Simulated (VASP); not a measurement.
GeN$_{2}$

```yaml
crystal:
  lattice:
    - [3.12768, 0.00000, 0.00000]
    - [-1.56384, 2.70865, 0.00000]
    - [0.00000, 0.00000, 37.90309]
  atoms:
    - { symbol: Ge, position: [0.66667, 0.33333, 0.23741] }
    - { symbol: Ge, position: [0.00000, 0.00000, 0.34302] }
    - { symbol: N, position: [0.00000, 0.00000, 0.29233] }
    - { symbol: N, position: [0.33333, 0.66667, 0.22296] }
    - { symbol: N, position: [0.66667, 0.33333, 0.28810] }
    - { symbol: N, position: [0.33333, 0.66667, 0.35746] }
```

All numbers below come from Kohn-Sham DFT of a periodic cell, PBE with D3(BJ), VASP PAW PBE potentials, recommended in VASP 6.6.1.

In a PAW calculation such maps are meaningful between the atoms, not at the nuclei.

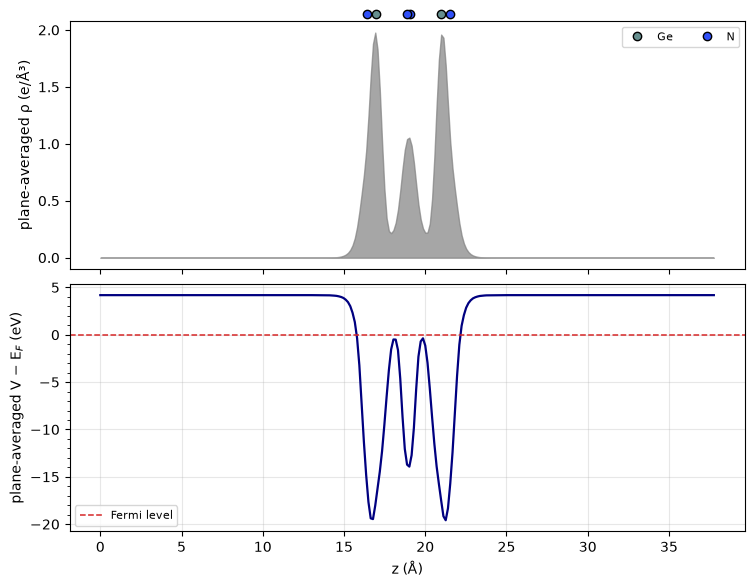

Figure 1. Plane average of the electrostatic potential energy of an electron and of the valence electron density across the slab. Circles mark the heights of the atoms.

**How far above the Fermi level of the calculation is the vacuum level?**

4.2 eV.

**What are the slab's thickness and the vacuum gap?**

The outermost nuclei are 5.1 Å apart, in 5 atomic planes; the rest of the cell's height, 32.8 Å, is vacuum.

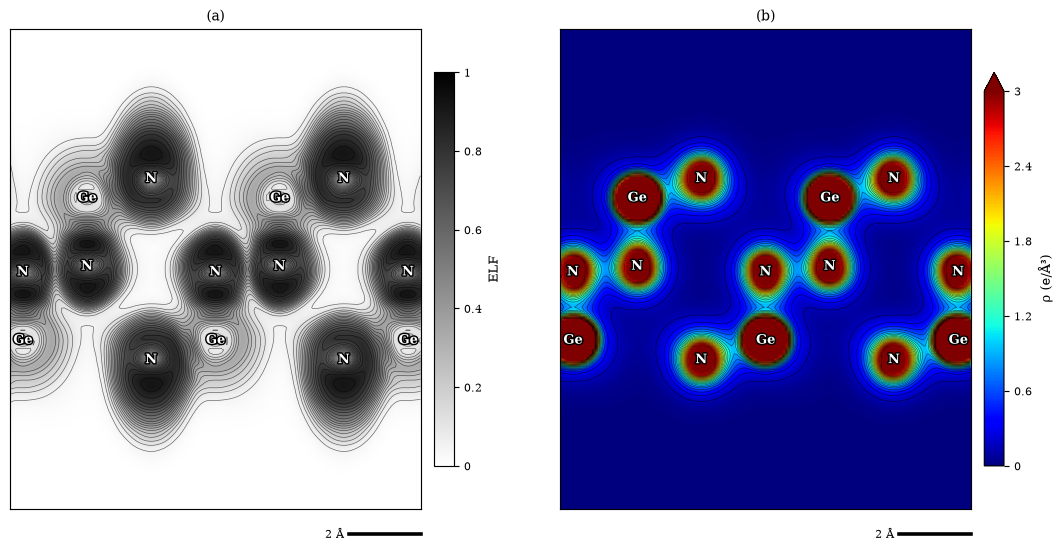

Figure 2. (a) ELF; (b) valence pseudo-density on the (110) plane of the calculation cell, a cut from vacuum to vacuum.

**Describe what can be read from this map.**

The section cuts through Ge and N sites. Ge–N (1.89 Å): the density is about 0.93 e/Å³ at the midpoint; the ELF peaks at about 0.85 in the valence shell of N, 0.7 Å from its nucleus, and is about 0.65 at the midpoint. The density dies away to nearly zero in the vacuum. The ELF also peaks beside N, away from the bonds: lone-pair regions.

The PBE+D3(BJ) single point behind this (6 atoms in its input) needed 6.4 min on one MPI rank of Intel Xeon Platinum 8259CL (Skylake/Cascade Lake). Launch command: `mpirun -np 1 vasp_std > vasp.out`. The host was shared, so the time is rough.
